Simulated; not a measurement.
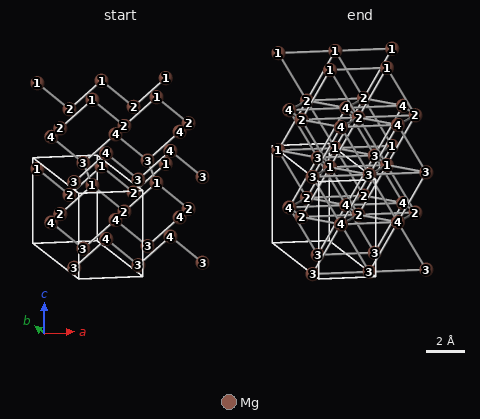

The structure of crystalline Mg (built on the black phosphorus_64 type) (coarse preliminary run) before (left) and after (right) a relaxation, at one scale.

The picture is a ball-and-stick view of the conventional cell (2 times the calculation's cell), repeated 2 × 1 × 2 with one cell outlined, seen slightly off an axis. Lengths and directions refer to the drawn axes.

Case: black phosphorus type (Cmce, No. 64).

Computed with DFT PBEsol, scalar-relativistic, plane waves, PAW. Set-up: plane-wave cutoff 420 eV; k-point mesh 6 × 6 × 4; occupations gaussian; smearing width 0.1 eV; no spin polarisation; cell and atoms relaxed; force threshold 0.04 eV/Å; at most 70 steps.

What changed between the two?

The largest moves relative to the cell, 0.62 Å, are those of Mg1, Mg2, Mg3 and Mg4. Mg1 goes along [0 −1 3]. Cell: a 3.547 → 3.145 Å (−11.3 %), b 11.253 → 11.419 Å (+1.5 %), c 4.694 → 5.327 Å (+13.5 %). Volume +2.1 %. Near-neighbour distances that change, for instance: Mg1–Mg3 3.945 → 3.109 Å, Mg1–Mg2 2.324 → 3.093 Å, Mg1–Mg3 (another image) 2.362 → 3.027 Å, Mg1–Mg2 (another image) 3.652 → 3.093 Å. New near contacts form: Mg1–Mg3 (3.95 → 3.11 Å), Mg2–Mg4 (3.95 → 3.11 Å). Bond angles that change, for instance: Mg2–Mg1–Mg2 99.5° → 61.1°, Mg2–Mg1–Mg3 103.4° → 90.0°. The space group (tolerance 0.01 Å) goes from Cmce (No. 64) to Fmmm (No. 69). Over 7 accepted moves (8 points after the start) the energy falls by 5.117 eV per cell of the calculation. The largest force component goes from 3.2 to 0.00066 eV/Å. The pressure goes from 16.49 to 0.01 GPa. At 1 point the geometry stayed and the basis and grid were re-selected for the new cell (energy shift of 1.6 meV per cell of the calculation at most each time). The run took of the order of 30 core-seconds on a shared host.
